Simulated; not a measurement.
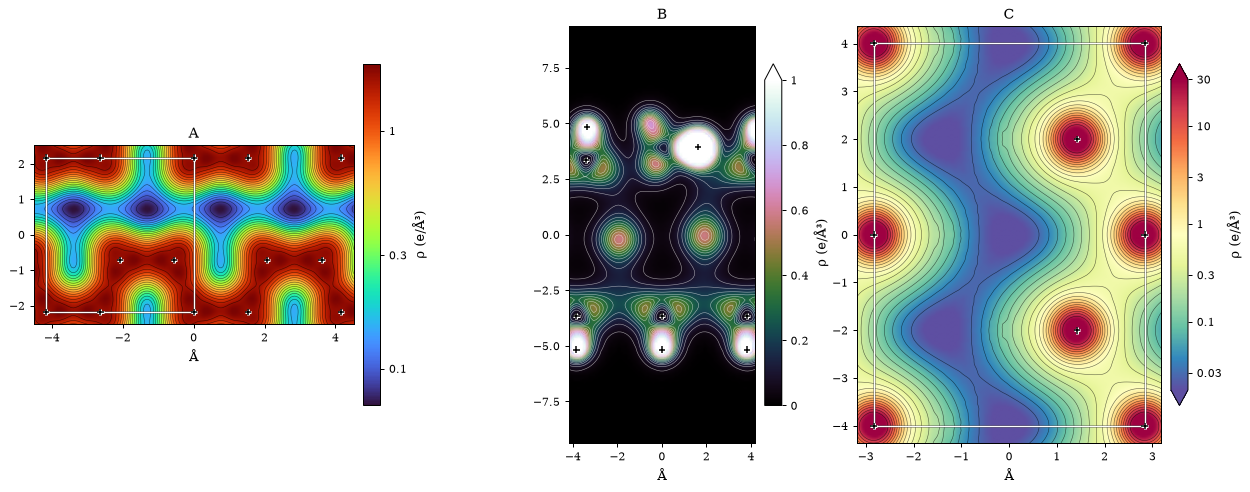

The valence electron density of 3 systems, each on a plane through atoms (crosses mark nuclei in the plane).

Computed with an electronic-structure code, DFT r2SCAN, scalar-relativistic, plane waves, PAW.

System 1: Ge, the (101) plane of the conventional cell. Space group Fd-3m; a generated structure, not necessarily the stable one.

```xyz
8
Lattice="5.6734 0.0000 0.0000 0.0000 5.6734 0.0000 0.0000 0.0000 5.6734" Properties=species:S:1:pos:R:3 pbc="T T T"
Ge    2.8367    0.0000    0.0000
Ge    0.0000    2.8367    0.0000
Ge    0.0000    0.0000    2.8367
Ge    2.8367    2.8367    2.8367
Ge    4.2551    1.4184    1.4184
Ge    1.4184    4.2551    1.4184
Ge    1.4184    1.4184    4.2551
Ge    4.2551    4.2551    4.2551
```

System 2: Si12H4O (slab), the (100) plane of the calculation cell, a cut from vacuum to vacuum. Relaxed with some atoms or directions held in place (force components of up to 0.3 eV/Å remain).

```cif
data_structure
_symmetry_space_group_name_H-M 'P 1'
_symmetry_Int_Tables_number 1
_cell_length_a 7.6806
_cell_length_b 7.6806
_cell_length_c 25.0551
_cell_angle_alpha 90.000
_cell_angle_beta 90.000
_cell_angle_gamma 60.000
_cell_volume 1280.02
loop_
_atom_site_label
_atom_site_type_symbol
_atom_site_fract_x
_atom_site_fract_y
_atom_site_fract_z
_atom_site_occupancy
Si1 Si 0.00000 0.00000 0.35921 1
Si2 Si 0.50000 0.00000 0.35921 1
Si3 Si 0.00000 0.50000 0.35921 1
Si4 Si 0.50000 0.50000 0.35921 1
Si5 Si 0.16667 0.16667 0.39050 1
Si6 Si 0.66667 0.16667 0.39050 1
Si7 Si 0.16667 0.66667 0.39050 1
Si8 Si 0.66667 0.66667 0.39050 1
Si9 Si 0.16877 0.16713 0.48469 1
Si10 Si 0.66862 0.17279 0.48460 1
Si11 Si 0.16178 0.66703 0.48368 1
Si12 Si 0.66525 0.65985 0.48439 1
Si13 Si 0.84262 0.33003 0.52121 1
Si14 Si 0.33507 0.33507 0.51565 1
Si15 Si 0.82420 0.83656 0.51147 1
Si16 Si 0.32916 0.83185 0.51457 1
Si17 Si 0.84576 0.37628 0.61750 1
Si18 Si 0.33503 0.33868 0.60937 1
Si19 Si 0.79438 0.86022 0.60332 1
Si20 Si 0.33672 0.81372 0.60773 1
Si21 Si 0.05037 0.97969 0.65820 1
Si22 Si 0.47397 0.00286 0.63816 1
Si23 Si 0.00554 0.55342 0.63965 1
Si24 Si 0.51454 0.49047 0.64163 1
H1 H 0.06480 0.89098 0.71169 1
H2 H 0.49346 0.99235 0.69761 1
H3 H 0.00128 0.55994 0.69915 1
H4 H 0.49261 0.50782 0.70100 1
H5 H 0.00000 0.00000 0.29934 1
H6 H 0.50000 0.00000 0.29934 1
H7 H 0.00000 0.50000 0.29934 1
H8 H 0.50000 0.50000 0.29934 1
O1 O 0.00309 0.21058 0.66295 1
O2 O 0.84557 0.03165 0.62574 1
```

System 3: C, the (110) plane of the conventional cell. Space group P6₃/mmc; a generated structure, not necessarily the stable one; not relaxed (largest force 1.1 eV/Å).

```xyz
4
Lattice="2.5100 0.0000 0.0000 -1.2550 2.1737 0.0000 0.0000 0.0000 4.1600" Properties=species:S:1:pos:R:3 pbc="T T T"
C     0.0000    1.4492    0.2750
C     1.2550    0.7246    2.3550
C     1.2550    0.7246    3.8850
C     0.0000    1.4492    1.8050
```

Match each panel to its system.

Answer. Panel A is system 3, C: the plane holds C. C–C (1.53 Å): the density is about 1.7 e/Å³ at the midpoint. Panel B is system 2, Si12H4O: the plane holds Si, H and O. Si–H (1.50 Å): the density is about 0.72 e/Å³ at the midpoint. Panel C is system 1, Ge: the plane holds Ge. Ge–Ge (2.46 Å): ρ at the midpoint is about 0.51 e/Å³.

Wall time of the runs: r2SCAN single point (4 atoms), 0.81 s on 4 threads of Intel Xeon 6975P-C (Granite Rapids); r2SCAN cell relaxation (2 atoms), 4.4 s on 4 threads of Intel Xeon Platinum 8259CL (Skylake/Cascade Lake); r2SCAN relaxation (34 atoms), 1.8 min on 8 threads of AMD EPYC 9R45 (Zen 5). Launch command of the longest: `dft run input.yaml --threads 8 --pin off --max-ram 15360MiB --backend cpu --events-out ev --progress --plain --runs-dir out`. Each time covers all that its run computed. The hosts were shared with other jobs. The program was a development build.
